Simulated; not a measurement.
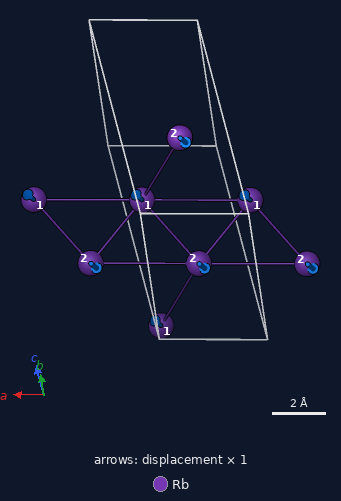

This is a relaxation of crystalline Rb (built on the random type) (coarse preliminary run). The starting structure is drawn; blue arrows show the displacements (the part carried along by the change of the cell is left out), at their true length.

The picture is a ball-and-stick view of the cell of the calculation, reduced to other axes, seen from a free direction. Lengths and directions refer to the drawn axes.

Case: random cell without symmetry.

Theory: DFT PBE, scalar-relativistic, plane waves, PAW.

The input:
```yaml
crystal:
  lattice:
    - [4.1429560117, 0.0, 0.0]
    - [-0.8166210803, 7.8063077091, 0.0]
    - [2.1803151597, 3.1925832603, 6.9020864725]
  atoms:
    - { symbol: Rb, position: [0.2263215128, 0.3975921322, 0.6711591462] }
    - { symbol: Rb, position: [0.6564491948, 0.6432637429, 0.8396497522] }
basis:
  ecutwfc: 420
kpoints:
  mp_grid: { grid: [4, 4, 4] }
hamiltonian:
  xc: pbe
scf:
  occupations: { method: gaussian, width: 0.1 }
  lower_state_search: "off"
output:
  forces: true
  stress: true
  eigenvalues: true
relax:
  adjacent_minimum: "off"
  f_tol: 0.04
  max_steps: 70
  cell: { stress_tol: 0.4 }
```

**What did the optimiser do to the structure, and how much energy did it gain?**

Over 13 accepted moves (14 points after the start) the energy falls by 1.186 eV per cell of the calculation. The largest force component goes from 1.2 to 0.029 eV/Å. Pressure: 1.36 GPa at the start and −0.07 GPa at the end. The SCF was repeated once at an unchanged geometry on a basis and grid sized afresh for the cell, which shifted the energy by 0.5 meV per cell of the calculation at most. The largest moves relative to the cell, 1.04 Å, are those of Rb1 and Rb2. Rb1 goes along [2 3 −1]. The volume changes by −14.3 %, with a 4.143 → 5.051 Å (+21.9 %), b 7.849 → 9.110 Å (+16.1 %), c 7.854 → 5.284 Å (−32.7 %), α 64.5° → 53.6°, β 75.5° → 79.7°, γ 84.0° → 89.0°. Near-neighbour distances that change, for instance: Rb1–Rb2 8.387 → 4.774 Å, Rb1–Rb1 7.854 → 5.284 Å, Rb1–Rb2 (another image) 3.492 → 5.528 Å, Rb1–Rb2 (another image) 6.984 → 5.165 Å. Near contacts open: Rb1–Rb2 (3.49 → 5.53 Å). Bond angles that change, for instance: Rb1–Rb1–Rb2 125.6° → 113.9°. The space group stays P-1 (No. 2). The run took roughly 90 core-seconds on a shared host.

Limits of the set-up: the k-point mesh may be coarse for a cell with partly filled bands.
